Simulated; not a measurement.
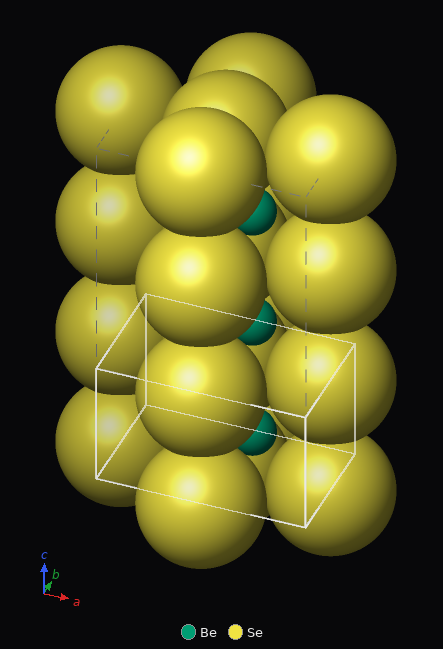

Shown here is a space-filling view of the crystal, taken slightly off an axis. A block of 1×1×3 cells is shown, with one conventional unit cell in solid outline.

Be2Se3, space group P6/mmm (No. 191), a = 6.89 Å, b = 6.89 Å, c = 2.87 Å, α = 90.00°, β = 90.00°, γ = 120.00°.

Results below were computed with DFT PBE, scalar-relativistic, plane waves, PAW; the settings were a basis cut at 420 eV, a 6×6×12 k-point grid, Gaussian smearing of 0.1 eV, no spin polarisation.

**What is the electronic character?**

No gap: in this calculation bands cross the Fermi level.

**Would the cell expand or shrink if it could?**

The computed pressure is 0.0 GPa, close to zero.

The initial geometry was a random cell made by a generator, so it need not be a real form of the compound. Earlier steps of the study, as a rule a relaxation of our own, may have changed the cell and positions, so they can lie some per cent off the listed ones. An electronic-structure calculation with the program was run on it.

The PBE single point behind this (5 atoms in its input) needed 1.9 min on one thread of AMD EPYC (Zen 3), with a peak memory of 0.6 GiB. Command: `dft run input.yaml --threads 1 --pin off --max-ram 2560MiB --backend cpu --events-out ev --progress --plain --runs-dir out`. The host was shared, and the program was a development build.
